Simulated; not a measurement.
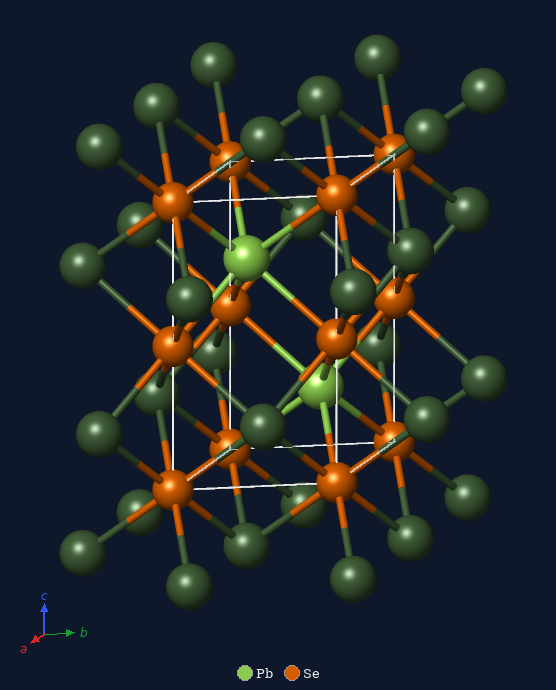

We look at a ball-and-stick model of the crystal slightly off an axis. One conventional unit cell is framed, with atoms on its boundary repeated. Atoms of adjacent cells appear where they bond to atoms in the box, in fainter colours.

PbSe, anti-NiAs type, space group P6_3/mmc (No. 194), a = 4.271 Å, b = 4.271 Å, c = 7.644 Å, α = 90.00°, β = 90.00°, γ = 120.00°. The initial geometry was a structure type filled with these elements by a generator (whether the compound takes this form wasn't checked). Earlier steps of the study, as a rule a relaxation of our own, may have changed the cell and positions, so they can lie some per cent off the listed ones. It was run through an electronic-structure code as a DFT input.

This one geometry was computed with an electronic-structure code (DFT, plane waves, PAW) at four levels of theory: PBE with spin-orbit coupling, LDA, PBEsol and r2SCAN.

Which level gives the highest pressure at this volume, and what does that say about its equilibrium volume?

Highest: PBE with spin-orbit coupling (-0.2 GPa), which points to the largest equilibrium volume. Lowest, with the smallest volume: LDA (-4.1 GPa). Levels within 0.5 GPa of each other can't be told apart.

How does the band gap change with the level of theory?

PBE with spin-orbit coupling: a metal; LDA: a gap of 0.11 eV on the k-mesh; PBEsol: a gap of 0.13 eV on the k-mesh; r2SCAN: a gap of 0.43 eV on the k-mesh.

Collect the results in a table.

| level | cutoff (eV) | k-mesh of the run's cell | gap (eV) | pressure (GPa) |
| --- | --- | --- | --- | --- |
| PBE with spin-orbit coupling | 420 | 8×8×6 | metal | -0.2 |
| LDA | 420 | 8×8×6 | 0.11 | -4.1 |
| PBEsol | 420 | 8×8×6 | 0.13 | -2.6 |
| r2SCAN | 500 | 8×8×6 | 0.43 | -0.9 |

Gaps are taken on the k-mesh, the band path or extra points of each run.

Wall time of the runs with 4 atoms in the input: LDA single point, 5.4 s; PBEsol single point, 5.6 s; r2SCAN single point, 12 s; PBE single point with spin-orbit coupling, 44 s. They ran on 2 threads of Intel Xeon Platinum 8259CL (Skylake/Cascade Lake). Launch command: `dft run input.yaml --threads 2 --pin off --max-ram 2662MiB --backend cpu --events-out ev --progress --plain --runs-dir out`. Each time covers all that its run computed. The hosts were shared, so the times are rough. The program was a development build.
